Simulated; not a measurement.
Tl (C2/c, No. 15): the geometry given to an electronic-structure calculation, possibly off equilibrium; the starting structure was generated, so it need not be a known form of this composition.

```
Tl
1.0
     3.48949    0.00000    0.00000
     0.00000   12.09355    0.00000
    -0.96311    0.00000    3.44332
Tl
4
Direct
  0.00000 0.36954 0.75000
  0.50000 0.13046 0.25000
  0.50000 0.86954 0.75000
  0.00000 0.63046 0.25000
```

Question: What will a HAADF-like image along [201] show? Simulation: incoherent imaging, intensity Z^1.7 per atom, probe width 0.85 Å, thin sample. The probe carries 25 % of its weight in a tail 2.5 times as wide.

Answer: The columns repeat on a centred rectangular net of 1.73 × 12.09 Å (plane group c2mm). All columns are alike (Tl). The shortest distance between visible columns is 1.73 Å in projection. Along the beam the structure repeats every 6.93 Å (by the cell; the image doesn't show it).

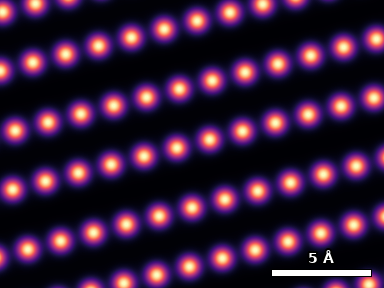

The simulated image.

The calculation behind this (2 atoms in its input) took 58 s (wall time) on 2 threads (processor not recorded). The program was a development build.
